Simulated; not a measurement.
Read the following structure.

```
Ga As
1.0
     5.76459    0.00000    0.00000
     0.00000    5.76459    0.00000
     0.00000    0.00000    5.76459
Ga As
4 4
Direct
  0.00000 0.00000 0.00000
  0.00000 0.50000 0.50000
  0.50000 0.00000 0.50000
  0.50000 0.50000 0.00000
  0.25000 0.25000 0.75000
  0.25000 0.75000 0.25000
  0.75000 0.25000 0.25000
  0.75000 0.75000 0.75000
```

Q: Before looking at a picture, describe the arrangement of atoms.

A: Its composition is GaAs. It is face-centred cubic, space group F-43m (No. 216). The structure is of the kind named zinc blende (sphalerite type). The cell holds 8 atoms (4 Ga, 4 As), Z = 4. The coordination shell of Ga holds four As in a tetrahedral arrangement at 2.50 Å. Each As atom has four Ga in a tetrahedral arrangement at 2.50 Å around it. The bonds build a three-dimensional framework.

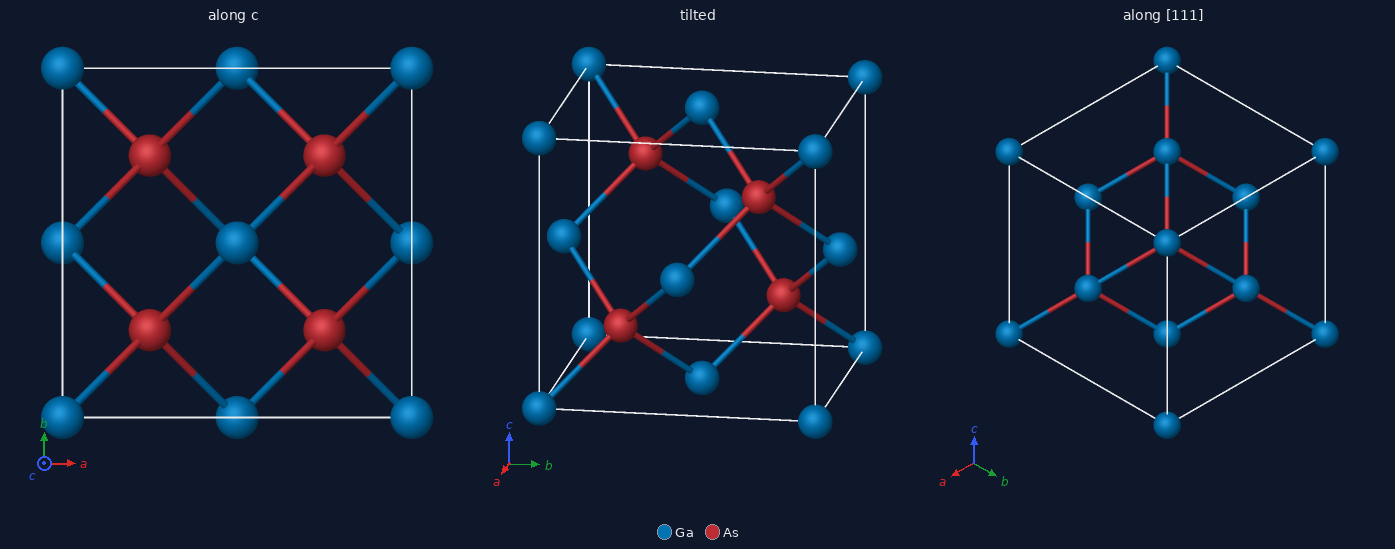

An orthographic ball-and-stick view of the structure, along the c axis, slightly off an axis and along [111]. The edges of the conventional unit cell are marked. Colours: gallium blue, arsenic red.

Its origin is a structure as deposited in the Crystallography Open Database. The cell was then strained or its atoms displaced on purpose. The atoms were relaxed in a fixed cell with the program, DFT, PBE, plane-wave PAW, scalar-relativistic.

Timing: the run behind this (2 atoms in its input) needed 6 s of wall time on one thread of AMD EPYC 9R14 (Zen 4), with a peak memory of 0.5 GiB. The command was `dft run input.yaml --threads 1 --pin off --max-ram 3072MiB --backend cpu --events-out ev --progress --plain --runs-dir out`. The host was shared with other jobs. The program was a development build.
